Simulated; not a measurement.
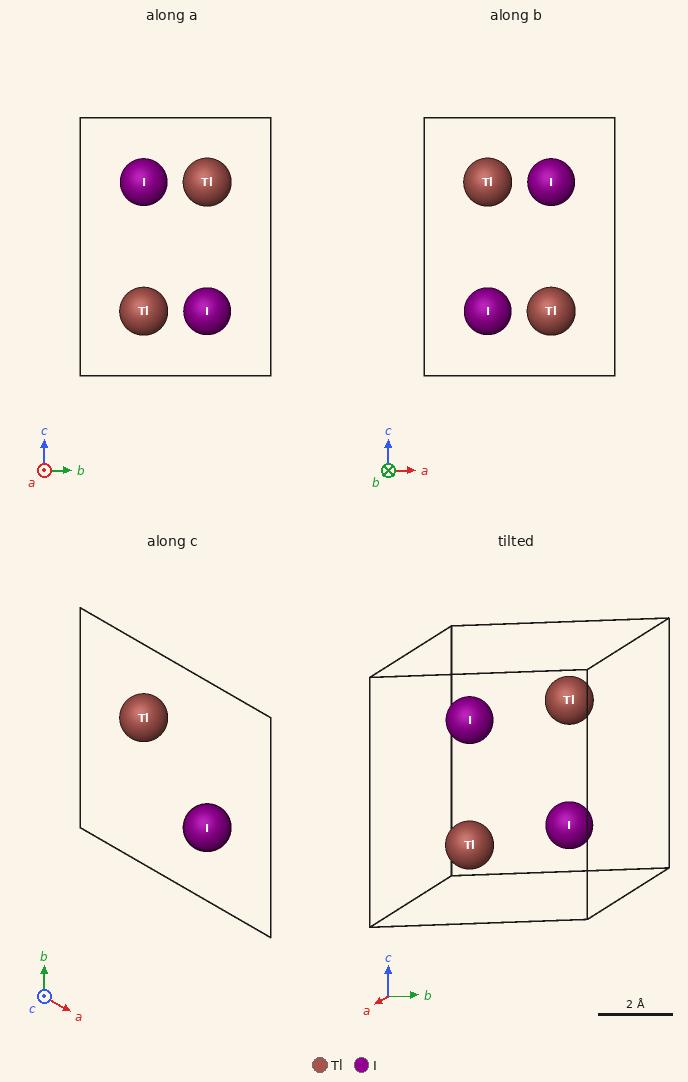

Crystal structure, spheres-only style, seen along the a axis, along the b axis, along the c axis and slightly off an axis. The conventional unit cell is drawn as a box.

Lattice parameters: a = 5.9866 Å, b = 5.9866 Å, c = 7.0308 Å, α = 90.000°, β = 90.000°, γ = 120.000°.

Q: Convert the drawing into a CIF with its space group and independent sites.

A:
```cif
data_structure
_symmetry_space_group_name_H-M 'P 63/m m c'
_symmetry_Int_Tables_number 194
_cell_length_a 5.9866
_cell_length_b 5.9866
_cell_length_c 7.0308
_cell_angle_alpha 90.000
_cell_angle_beta 90.000
_cell_angle_gamma 120.000
_cell_volume 218.22
loop_
_atom_site_label
_atom_site_type_symbol
_atom_site_symmetry_multiplicity
_atom_site_Wyckoff_symbol
_atom_site_fract_x
_atom_site_fract_y
_atom_site_fract_z
_atom_site_occupancy
Tl1 Tl 2 d 0.3333 0.6667 0.7500 1
I1 I 2 c 0.3333 0.6667 0.2500 1
```

Origin of the cell: a structure type filled with these elements by a generator (whether the compound takes this form wasn't checked). Earlier steps of the study may have refined or changed the cell and positions. It was set up as input for a calculation with the program.

The run behind this (4 atoms in its input) was stopped at its time limit after 19 min of wall time on 2 threads of Arm Neoverse V1, with a peak memory of 2.2 GiB. Launch command: `dft run input.yaml --threads 2 --pin off --max-ram 3686MiB --backend cpu --events-out ev --progress --plain --runs-dir out`. The host was shared, so the time is rough. The program was a development build.
